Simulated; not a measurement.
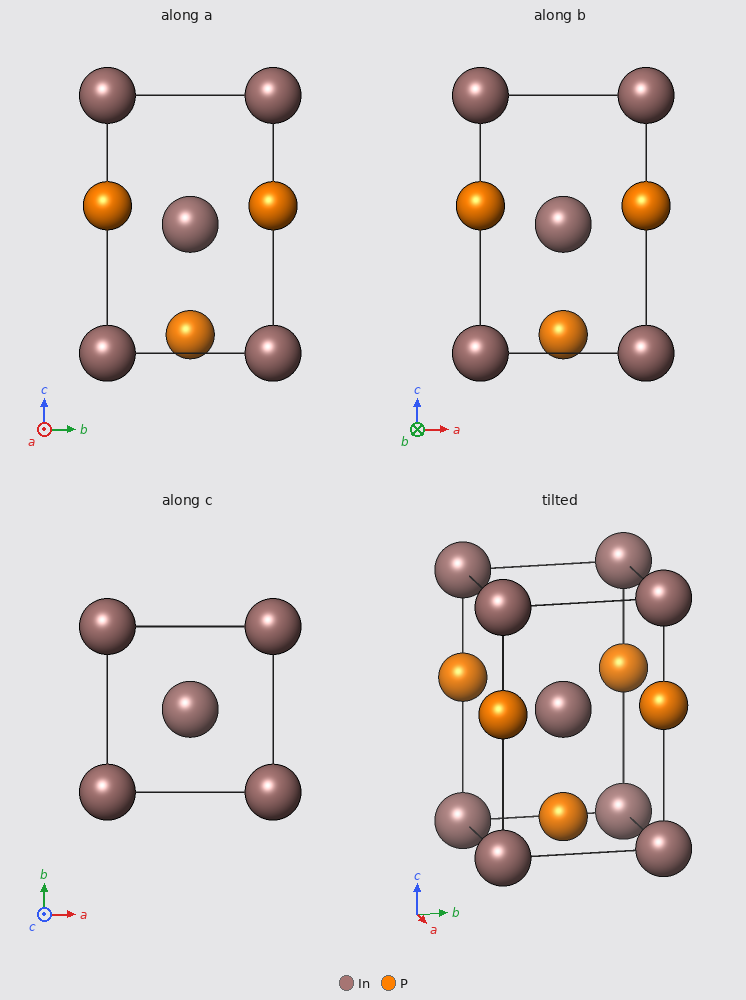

This spheres-only model is shown along the a axis, along the b axis, along the c axis and slightly off an axis. One conventional unit cell is outlined, and atoms on its boundary appear in each equivalent place.

Lattice parameters: a = 3.841 Å, b = 3.841 Å, c = 5.979 Å, α = 90.00°, β = 90.00°, γ = 90.00°.

Q: Express the structure as a table of Wyckoff sites, with free fractional coordinates to two decimals.

A: Space group I4mm (No. 107).
| atom | site | x | y | z |
| --- | --- | --- | --- | --- |
| In | 2a | 0.00 | 0.00 | 0.00 |
| P | 2a | 0.50 | 0.50 | 0.07 |

The picture shows a generated cell, made by putting these elements into a known structure type (the compound may or may not exist in this form); the geometry isn't optimised. It was run through an electronic-structure code as a DFT input.

At this level of theory the cell isn't at rest (stretched, at -4 GPa), so its distances can differ from those at equilibrium, the more so the softer the solid.

The run behind this (2 atoms in its input) took 46 s of wall time on one thread (processor not recorded). The program was a development build.
